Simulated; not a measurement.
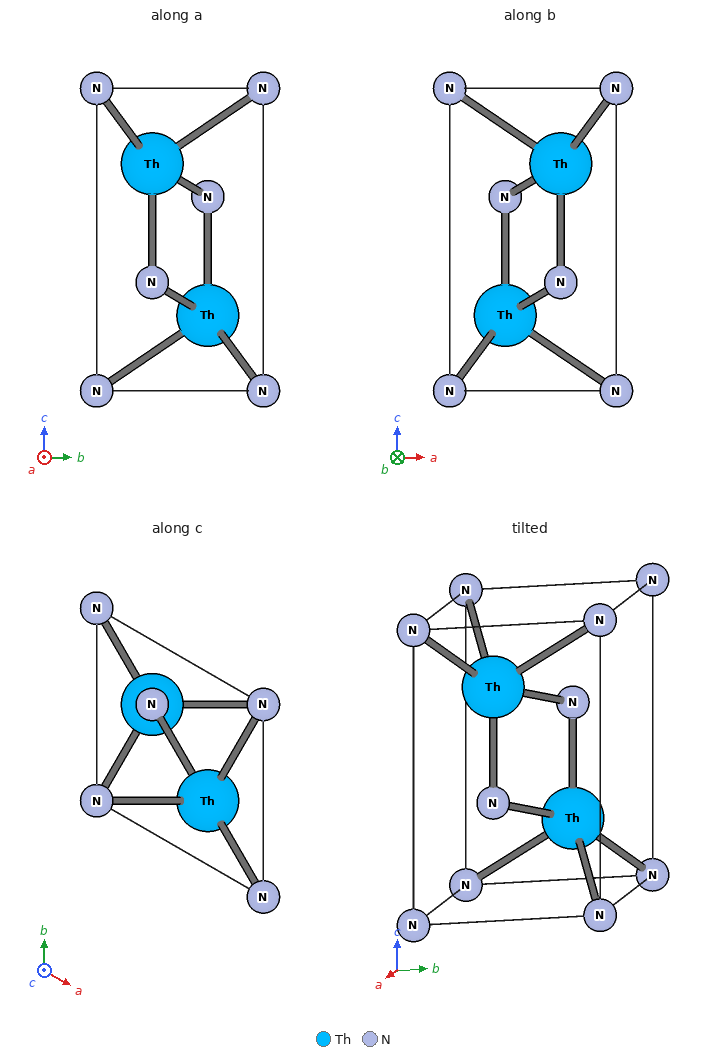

Ball-and-stick representation of a periodic structure, projected along the a axis, along the b axis, along the c axis and slightly off an axis. The conventional unit cell is drawn as a box.

Lattice parameters: a = 3.9099 Å, b = 3.9099 Å, c = 6.1430 Å, α = 90.000°, β = 90.000°, γ = 120.000°.

Put the structure into a CIF with its space group and independent sites, with free fractional coordinates to two decimals.

```cif
data_structure
_symmetry_space_group_name_H-M 'P -3 m 1'
_symmetry_Int_Tables_number 164
_cell_length_a 3.9099
_cell_length_b 3.9099
_cell_length_c 6.1430
_cell_angle_alpha 90.000
_cell_angle_beta 90.000
_cell_angle_gamma 120.000
_cell_volume 81.33
loop_
_atom_site_label
_atom_site_type_symbol
_atom_site_symmetry_multiplicity
_atom_site_Wyckoff_symbol
_atom_site_fract_x
_atom_site_fract_y
_atom_site_fract_z
_atom_site_occupancy
Th1 Th 2 d 0.3333 0.6667 0.25 1
N1 N 1 a 0.00 0.00 0.00 1
N2 N 2 d 0.3333 0.6667 0.64 1
```

The structure comes from a structure type known for this compound. Earlier steps of the study may have refined or changed the cell and positions. The program was used for an electronic-structure calculation on it.

Timing: the r2SCAN single point behind this (5 atoms in its input) took 19 s on 8 threads (processor not recorded). The program was a development build.
